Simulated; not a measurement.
Given this structure, the end point of a relaxation with DFT, PBE, plane waves (420 eV) with PAW, scalar-relativistic; the starting structure was generated, so it need not be a known form of this composition, written in its standard cell:

```xyz
4
Lattice="6.3552 0.0000 0.0000 0.0000 6.3552 0.0000 0.0000 0.0000 6.3552" Properties=species:S:1:pos:R:3 pbc="T T T"
Ba    0.0000    0.0000    0.0000
Ba    0.0000    3.1776    3.1776
Ba    3.1776    0.0000    3.1776
Ba    3.1776    3.1776    0.0000
```

Predict the [110] zone-axis pattern (120 kV, kinematic, B = 1 Å²).

The spots form a centred rectangular net with both shortest vectors at d = 3.67 Å, 70.5° apart. They are -1 1 -1 and -1 1 1. The pattern has symmetry 2mm. The lattice centring (F) removes all reflections that break h + k = 2n, h + l = 2n.

Strongest reflections with d > 1.13 Å, one of each family (|F|² from tabulated Gaussian fits of the electron scattering factors, times a small damping for the curvature of the Ewald sphere):

```csv
hkl,d (Å),I (strongest = 100)
1 -1 1,3.669,100
0 0 2,3.178,79
2 -2 0,2.247,41
1 -1 3,1.916,29
2 -2 2,1.835,27
0 0 4,1.589,19
```

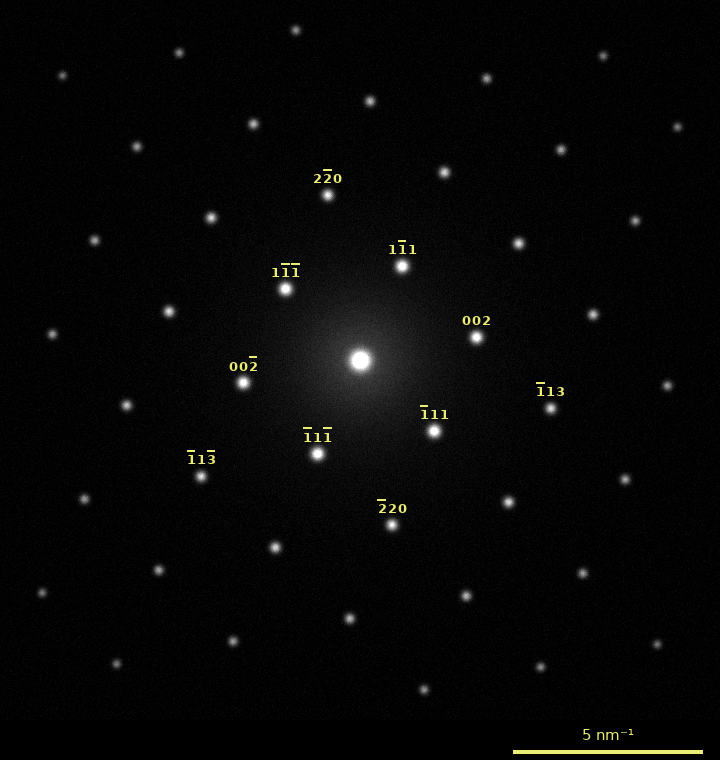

Calculated pattern, seen from the source side with [110] pointing towards the source.

The PBE relaxation behind this took 12 s of wall time on one thread (processor not recorded). The program was a development build.
